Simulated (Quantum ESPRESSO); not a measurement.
# Run report: Zr, relaxation of cell and atoms

Zr (P6/mmm, 3 atoms in the cell), computed with Kohn-Sham DFT of a periodic cell, LDA, GBRV 1.5 LDA, no spin polarisation (Quantum ESPRESSO 7.5).

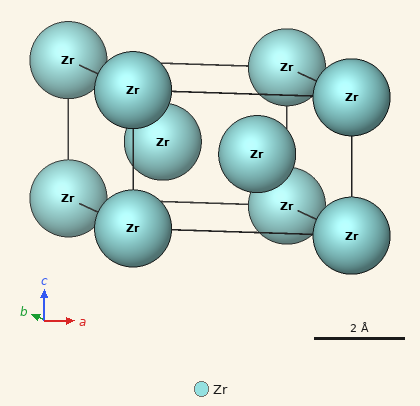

*The input geometry (spheres-only view of the cell of the calculation, seen slightly off an axis). An atom can appear more than once, as a periodic image.*

## The input
```
&CONTROL
  calculation = 'vc-relax'
  prefix = 'pwscf'
  outdir = './tmp'
  pseudo_dir = './pseudo'
  tprnfor = .true.
  tstress = .true.
  disk_io = 'low'
  nstep = 40
  forc_conv_thr = 0.0004
  etot_conv_thr = 1d-05
/
&SYSTEM
  ibrav = 0
  nat = 3
  ntyp = 1
  ecutwfc = 45
  ecutrho = 360
  nbnd = 26
  occupations = 'smearing'
  smearing = 'gaussian'
  degauss = 0.00734986
/
&ELECTRONS
  conv_thr = 6d-10
  electron_maxstep = 120
  mixing_beta = 0.5
/
&IONS
  ion_dynamics = 'bfgs'
/
&CELL
  cell_dynamics = 'bfgs'
  press = 60
  press_conv_thr = 0.3
/
ATOMIC_SPECIES
Zr    91.2240 zr_lda_v1.uspp.F.UPF
CELL_PARAMETERS angstrom
   5.0330000000    0.0000000000    0.0000000000
  -2.5165000000    4.3587058572    0.0000000000
   0.0000000000    0.0000000000    3.1320000000
ATOMIC_POSITIONS crystal
Zr     0.0000000000    0.0000000000    0.0000000000
Zr     0.3333333333    0.6666666667    0.5000000000
Zr     0.6666666667    0.3333333333    0.5000000000
K_POINTS automatic
14 14 19 0 0 0
```

Machine: 1 thread of Intel Xeon (Granite Rapids), 176 GiB of memory available, shared host.

Launch command:
```bash
OMP_NUM_THREADS=1 pw.x -in pw.in > pw.out
```

## Output
```
This program is part of the open-source Quantum ESPRESSO suite
     for quantum simulation of materials; please cite
         "P. Giannozzi et al., J. Phys.:Condens. Matter 21 395502 (2009);
         "P. Giannozzi et al., J. Phys.:Condens. Matter 29 465901 (2017);
         "P. Giannozzi et al., J. Chem. Phys. 152 154105 (2020);
          URL
     in publications or presentations arising from this work. More details at

     Message from routine setup:
     using ibrav=0 with symmetry is DISCOURAGED, use correct ibrav instead

     G-vector sticks info
     --------------------
     sticks:   dense  smooth     PW     G-vecs:    dense   smooth      PW
     Sum        2233    1135    349                53303    18943    3133

     Using Slab Decomposition

     bravais-lattice index     =            0
     lattice parameter (alat)  =       9.5110  a.u.
     unit-cell volume          =     463.6634 (a.u.)^3
     number of atoms/cell      =            3
     number of atomic types    =            1
     number of electrons       =        36.00
     number of Kohn-Sham states=           26
     kinetic-energy cutoff     =      45.0000  Ry
     charge density cutoff     =     360.0000  Ry
     scf convergence threshold =      6.0E-10
     mixing beta               =       0.5000
     number of iterations used =            8  plain     mixing
     energy convergence thresh.=      1.0E-05
     force convergence thresh. =      4.0E-04
     press convergence thresh. =      3.0E-01
     Exchange-correlation= SLA  PZ   NOGX NOGC
                           (   1   1   0   0   0   0   0)
     nstep                     =           40

     celldm(1)=   9.510992  celldm(2)=   0.000000  celldm(3)=   0.000000
     celldm(4)=   0.000000  celldm(5)=   0.000000  celldm(6)=   0.000000

     crystal axes: (cart. coord. in units of alat)
               a(1) = (   1.000000   0.000000   0.000000 )
               a(2) = (  -0.500000   0.866025   0.000000 )
               a(3) = (   0.000000   0.000000   0.622293 )

     reciprocal axes: (cart. coord. in units 2 pi/alat)
               b(1) = (  1.000000  0.577350 -0.000000 )
               b(2) = (  0.000000  1.154701  0.000000 )
               b(3) = (  0.000000 -0.000000  1.606960 )

     PseudoPot. # 1 for Zr read from file:
     zr_lda_v1.uspp.F.UPF
     Pseudo is Ultrasoft + core correction, Zval = 12.0
     Generated by new atomic code, or converted to UPF format
     Using radial grid of  887 points,  6 beta functions with:
                l(1) =   0
                l(2) =   0
                l(3) =   1
                l(4) =   1
                l(5) =   2
                l(6) =   2
     Q(r) pseudized with  6 coefficients,  rinner =    1.200   1.200   1.200
                                                       1.200   1.200

     atomic species   valence    mass     pseudopotential
     Zr               12.00    91.22400     Zr( 1.00)

     24 Sym. Ops., with inversion, found

   Cartesian axes

     site n.     atom                  positions (alat units)
         1        Zr     tau(   1) = (   0.0000000   0.0000000   0.0000000  )
         2        Zr     tau(   2) = (  -0.0000000   0.5773503   0.3111464  )
         3        Zr     tau(   3) = (   0.5000000   0.2886751   0.3111464  )

     number of k points=   240  Gaussian smearing, width (Ry)=  0.0073

     Number of k-points >= 100: set verbosity='high' to print them.

     Dense  grid:    53303 G-vectors     FFT dimensions: (  60,  60,  36)

     Smooth grid:    18943 G-vectors     FFT dimensions: (  45,  45,  25)

     Initial potential from superposition of free atoms

     starting charge      35.9946, renormalised to      36.0000

     negative rho (up, down):  1.822E-01 0.000E+00
     Starting wfcs are   39 randomized atomic wfcs

     Self-consistent Calculation

     iteration #  1     ecut=    45.00 Ry     beta= 0.50
     Davidson diagonalization with overlap
     ethr =  1.00E-02,  avg # of iterations =  2.0

     Threshold (ethr) on eigenvalues was too large:
     Diagonalizing with lowered threshold

     Davidson diagonalization with overlap
     ethr =  1.77E-04,  avg # of iterations =  2.0

     negative rho (up, down):  1.828E-01 0.000E+00

     total energy              =    -297.87209113 Ry
     estimated scf accuracy    <       0.06990858 Ry

     iteration #  2     ecut=    45.00 Ry     beta= 0.50
     Davidson diagonalization with overlap
     ethr =  1.94E-04,  avg # of iterations =  2.8

     negative rho (up, down):  1.833E-01 0.000E+00

     total energy              =    -297.86065812 Ry
     estimated scf accuracy    <       0.13419884 Ry

     iteration #  3     ecut=    45.00 Ry     beta= 0.50
     Davidson diagonalization with overlap
     ethr =  1.94E-04,  avg # of iterations =  2.2

     negative rho (up, down):  1.843E-01 0.000E+00

     total energy              =    -297.88411654 Ry
     estimated scf accuracy    <       0.02908244 Ry

     iteration #  4     ecut=    45.00 Ry     beta= 0.50
     Davidson diagonalization with overlap
     ethr =  8.08E-05,  avg # of iterations =  1.0

     negative rho (up, down):  1.849E-01 0.000E+00

     total energy              =    -297.88655897 Ry
     estimated scf accuracy    <       0.00047302 Ry

     iteration #  5     ecut=    45.00 Ry     beta= 0.50
     Davidson diagonalization with overlap
     ethr =  1.31E-06,  avg # of iterations =  6.0

     negative rho (up, down):  1.849E-01 0.000E+00

     total energy              =    -297.88667059 Ry
     estimated scf accuracy    <       0.00023311 Ry

     iteration #  6     ecut=    45.00 Ry     beta= 0.50
     Davidson diagonalization with overlap
     ethr =  6.48E-07,  avg # of iterations =  1.2

     negative rho (up, down):  1.849E-01 0.000E+00

     total energy              =    -297.88668424 Ry
     estimated scf accuracy    <       0.00001217 Ry

     iteration #  7     ecut=    45.00 Ry     beta= 0.50
     Davidson diagonalization with overlap
     ethr =  3.38E-08,  avg # of iterations =  3.2

     negative rho (up, down):  1.848E-01 0.000E+00

     total energy              =    -297.88668643 Ry
     estimated scf accuracy    <       0.00000007 Ry

     iteration #  8     ecut=    45.00 Ry     beta= 0.50
     Davidson diagonalization with overlap
     ethr =  1.88E-10,  avg # of iterations =  4.3

     negative rho (up, down):  1.848E-01 0.000E+00

     total energy              =    -297.88668651 Ry
     estimated scf accuracy    <       0.00000004 Ry

     iteration #  9     ecut=    45.00 Ry     beta= 0.50
     Davidson diagonalization with overlap
     ethr =  1.21E-10,  avg # of iterations =  1.0

     negative rho (up, down):  1.848E-01 0.000E+00

     total energy              =    -297.88668651 Ry
     estimated scf accuracy    <       0.00000002 Ry

     iteration # 10     ecut=    45.00 Ry     beta= 0.50
     Davidson diagonalization with overlap
     ethr =  4.66E-11,  avg # of iterations =  2.0

     negative rho (up, down):  1.848E-01 0.000E+00

     End of self-consistent calculation

     Number of k-points >= 100: set verbosity='high' to print the bands.

     the Fermi energy is    14.0096 ev

!    total energy              =    -297.88668651 Ry
     estimated scf accuracy    <          1.6E-10 Ry
     smearing contrib. (-TS)   =      -0.00107936 Ry
     internal energy E=F+TS    =    -297.88560715 Ry

     The total energy is F=E-TS. E is the sum of the following terms:
     one-electron contribution =     -53.37314252 Ry
     hartree contribution      =      40.62448218 Ry
     xc contribution           =     -53.07298357 Ry
     ewald contribution        =    -232.06396324 Ry

     convergence has been achieved in  10 iterations

     negative rho (up, down):  1.848E-01 0.000E+00

     Forces acting on atoms (cartesian axes, Ry/au):

     atom    1 type  1   force =     0.00000000    0.00000000    0.00000000
     atom    2 type  1   force =    -0.00000000   -0.00000000    0.00000000
     atom    3 type  1   force =     0.00000000    0.00000000   -0.00000000

     Total force =     0.000000     Total SCF correction =     0.000000

     Computing stress (Cartesian axis) and pressure

     negative rho (up, down):  1.848E-01 0.000E+00
          total   stress  (Ry/bohr**3)                   (kbar)     P=      -58.23
  -0.00041515  -0.00000000   0.00000000          -61.07       -0.00        0.00
  -0.00000000  -0.00041515   0.00000000           -0.00      -61.07        0.00
   0.00000000  -0.00000000  -0.00035728            0.00       -0.00      -52.56

     BFGS Geometry Optimization
     Energy error            =      2.4E-02 Ry
     Gradient error          =      4.1E-25 Ry/Bohr
     Cell gradient error     =      1.2E+02 kbar

     number of scf cycles    =   1
     number of bfgs steps    =   0

     enthalpy           new  =    -297.6975713091 Ry

     new trust radius        =       0.0886100155 bohr
     new conv_thr            =       0.0000000006 Ry

     new unit-cell volume =    436.27138 a.u.^3 (    64.64875 Ang^3 )
     density =      7.02942 g/cm^3

CELL_PARAMETERS (angstrom)
   4.929443271  -0.000000000   0.000000000
  -2.464721636   4.269023099  -0.000000000
   0.000000000   0.000000000   3.072088650

ATOMIC_POSITIONS (crystal)
Zr               0.0000000000        0.0000000000        0.0000000000
Zr               0.3333333333        0.6666666667        0.5000000000
Zr               0.6666666667        0.3333333333        0.5000000000

     NEW-OLD atomic charge density approx. for the potential
     New effective cutoffs (rho, wfc):  375.11   46.91

     negative rho (up, down):  1.825E-01 0.000E+00

     Self-consistent Calculation

[... 44 further cycles ...]
     iteration #  3     ecut=    45.00 Ry     beta= 0.50
     Davidson diagonalization with overlap
     ethr =  1.81E-04,  avg # of iterations =  2.1

     negative rho (up, down):  1.797E-01 0.000E+00

     total energy              =    -297.88583996 Ry
     estimated scf accuracy    <       0.02144572 Ry

     iteration #  4     ecut=    45.00 Ry     beta= 0.50
     Davidson diagonalization with overlap
     ethr =  5.96E-05,  avg # of iterations =  1.1

     negative rho (up, down):  1.803E-01 0.000E+00

     total energy              =    -297.88792559 Ry
     estimated scf accuracy    <       0.00027500 Ry

     iteration #  5     ecut=    45.00 Ry     beta= 0.50
     Davidson diagonalization with overlap
     ethr =  7.64E-07,  avg # of iterations =  5.5

     negative rho (up, down):  1.802E-01 0.000E+00

     total energy              =    -297.88799609 Ry
     estimated scf accuracy    <       0.00014530 Ry

     iteration #  6     ecut=    45.00 Ry     beta= 0.50
     Davidson diagonalization with overlap
     ethr =  4.04E-07,  avg # of iterations =  1.3

     negative rho (up, down):  1.802E-01 0.000E+00

     total energy              =    -297.88800629 Ry
     estimated scf accuracy    <       0.00000610 Ry

     iteration #  7     ecut=    45.00 Ry     beta= 0.50
     Davidson diagonalization with overlap
     ethr =  1.69E-08,  avg # of iterations =  3.3

     negative rho (up, down):  1.801E-01 0.000E+00

     total energy              =    -297.88800758 Ry
     estimated scf accuracy    <       0.00000005 Ry

     iteration #  8     ecut=    45.00 Ry     beta= 0.50
     Davidson diagonalization with overlap
     ethr =  1.48E-10,  avg # of iterations =  4.0

     negative rho (up, down):  1.801E-01 0.000E+00

     total energy              =    -297.88800763 Ry
     estimated scf accuracy    <          5.0E-09 Ry

     iteration #  9     ecut=    45.00 Ry     beta= 0.50
     Davidson diagonalization with overlap
     ethr =  1.38E-11,  avg # of iterations =  2.1

     negative rho (up, down):  1.801E-01 0.000E+00

     total energy              =    -297.88800763 Ry
     estimated scf accuracy    <          1.9E-09 Ry

     iteration # 10     ecut=    45.00 Ry     beta= 0.50
     Davidson diagonalization with overlap
     ethr =  5.14E-12,  avg # of iterations =  2.0

     negative rho (up, down):  1.801E-01 0.000E+00

     total energy              =    -297.88800763 Ry
     estimated scf accuracy    <          2.2E-10 Ry

     iteration # 11     ecut=    45.00 Ry     beta= 0.50
     Davidson diagonalization with overlap
     ethr =  6.02E-13,  avg # of iterations =  1.8

     negative rho (up, down):  1.801E-01 0.000E+00

     total energy              =    -297.88800763 Ry
     estimated scf accuracy    <          5.9E-11 Ry

     iteration # 12     ecut=    45.00 Ry     beta= 0.50
     Davidson diagonalization with overlap
     ethr =  1.64E-13,  avg # of iterations =  2.2

     negative rho (up, down):  1.801E-01 0.000E+00

     End of self-consistent calculation

     Number of k-points >= 100: set verbosity='high' to print the bands.

     the Fermi energy is    15.9123 ev

!    total energy              =    -297.88800763 Ry
     estimated scf accuracy    <          2.3E-12 Ry
     smearing contrib. (-TS)   =      -0.00097237 Ry
     internal energy E=F+TS    =    -297.88703525 Ry

     The total energy is F=E-TS. E is the sum of the following terms:
     one-electron contribution =     -41.03095603 Ry
     hartree contribution      =      37.33634431 Ry
     xc contribution           =     -53.41359360 Ry
     ewald contribution        =    -240.77882993 Ry

     convergence has been achieved in  12 iterations

     negative rho (up, down):  1.801E-01 0.000E+00

     Forces acting on atoms (cartesian axes, Ry/au):

     atom    1 type  1   force =     0.00000000    0.00000000   -0.00000000
     atom    2 type  1   force =     0.00000000    0.00000000   -0.00000000
     atom    3 type  1   force =    -0.00000000   -0.00000000    0.00000000

     Total force =     0.000000     Total SCF correction =     0.000000

     Computing stress (Cartesian axis) and pressure

     negative rho (up, down):  1.801E-01 0.000E+00
          total   stress  (Ry/bohr**3)                   (kbar)     P=       60.00
   0.00040754   0.00000000   0.00000000           59.95        0.00        0.00
   0.00000000   0.00040754  -0.00000000            0.00       59.95       -0.00
   0.00000000  -0.00000000   0.00040861            0.00       -0.00       60.11

=------------------------------------------------------------------------------=
   JOB DONE.
=------------------------------------------------------------------------------=
```

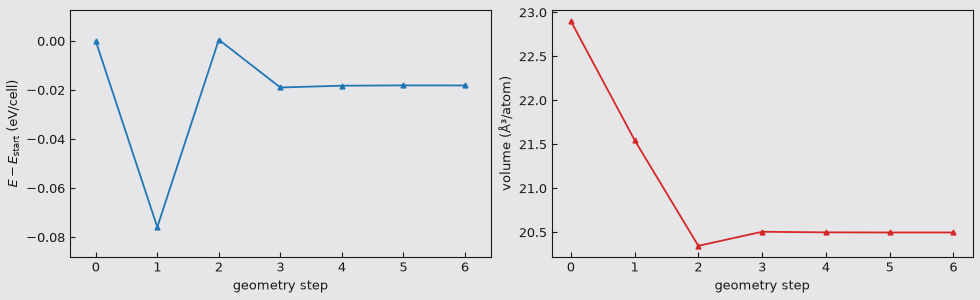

*Progress of the relaxation, step by step (steps are counted from 0).*

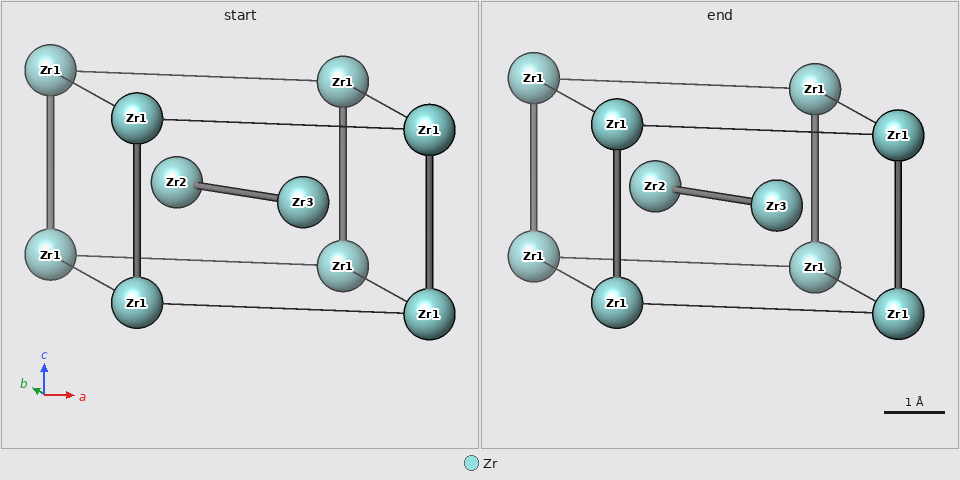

*Before (left) and after (right) the relaxation, at one scale (ball-and-stick view of the cell of the calculation, seen slightly off an axis).*

The atoms keep their places relative to the cell (all moves are under 0.005 Å). Cell: a = b 5.033 → 4.841 Å (−3.8 %), c 3.132 → 3.030 Å (−3.2 %). Volume −10.5 %. Among the contacts that change: Zr2–Zr3 2.906 → 2.795 Å, Zr1–Zr1 3.132 → 3.030 Å. The space group stays P6/mmm (No. 191). After 6 geometry steps the energy has fallen by 18.1 meV per cell of the calculation. All forces vanish by symmetry, so only the cell relaxes. (Atoms are counted from 1 in the order of the input.)

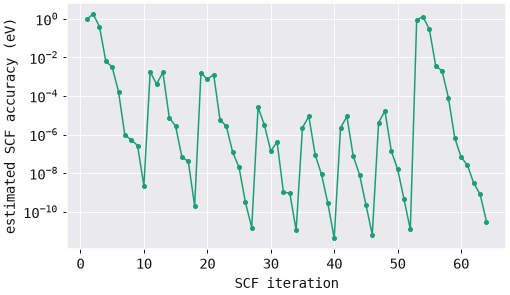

*Convergence of the self-consistent field: estimated SCF accuracy against the iteration.*

The field takes 64 iterations in all.

## Summary

| quantity | value |
| --- | --- |
| outcome | converged |
| space group (tolerance 0.01 Å) | P6/mmm (191) |
| electrons treated | 36 |
| free energy | −4052.9728 eV |
| Fermi energy | 15.912 eV |
| gap on the k-point mesh | none (metallic) |
| pressure | 6.00 GPa |
| final volume | 61.50 Å³ |
| largest force (length of the vector) at the end | under 0.001 eV/Å |
| final cell | a = 4.841 Å, b = 4.841 Å, c = 3.030 Å, α = 90.00°, β = 90.00°, γ = 120.00° |
| wall time | 14 min |
| peak memory | 0.46 GiB |

## Notes

Notes on the run: negative rho. The cell is under a pressure of 6.0 GPa at this level, so it is not at its volume of zero pressure.
